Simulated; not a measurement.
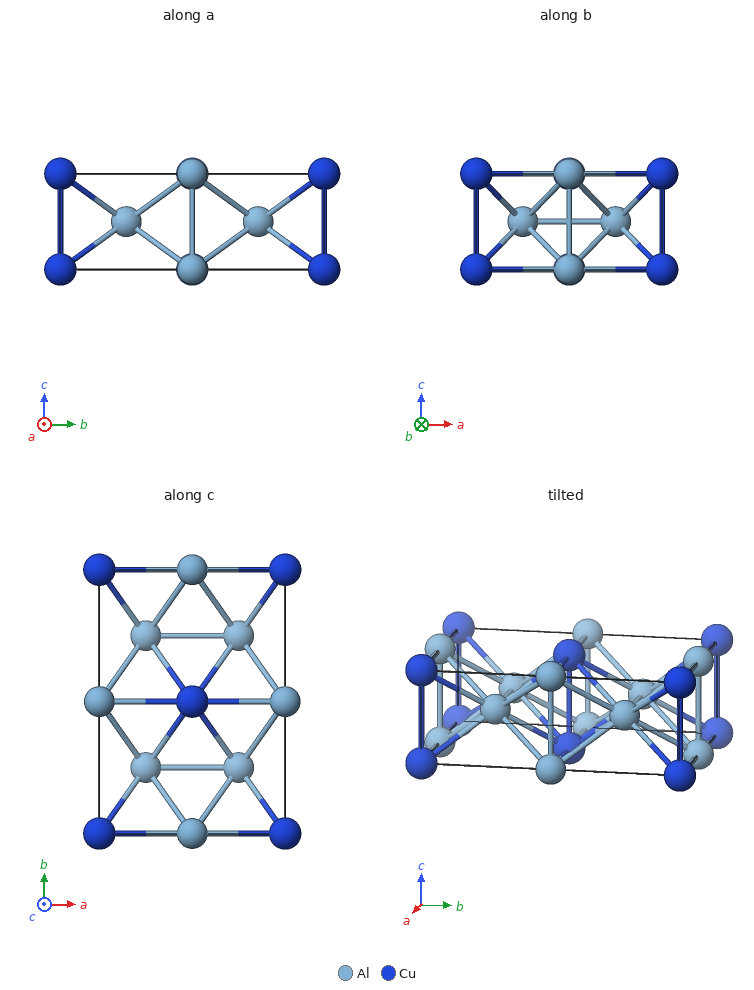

Drawn in the ball-and-stick manner and seen along the a axis, along the b axis, along the c axis and slightly off an axis. One conventional unit cell is framed, with atoms on its boundary repeated.

Lattice parameters: a = 5.490 Å, b = 7.793 Å, c = 2.827 Å, α = 90.00°, β = 90.00°, γ = 90.00°. Put a along x and b in the xy plane.

**Transcribe the picture into a POSCAR file.**

```
Al Cu
1.0
     5.490    0.000    0.000
     0.000    7.793    0.000
     0.000    0.000    2.827
Al Cu
6 2
Direct
  0.2500 0.2500 0.5000
  0.7500 0.2500 0.5000
  0.0000 0.5000 0.0000
  0.7500 0.7500 0.5000
  0.2500 0.7500 0.5000
  0.5000 0.0000 0.0000
  0.0000 0.0000 0.0000
  0.5000 0.5000 0.0000
```

Starting structure: a structure type filled with these elements by a generator (whether the compound takes this form wasn't checked). Earlier steps of the study may have refined or changed the cell and positions. It was run through an electronic-structure code as a DFT input.

Timing: the PBE single point behind this (8 atoms in its input) took 15 s on one thread of Arm Neoverse V2, with a peak memory of 0.49 GiB. The host was shared, and the program was a development build.
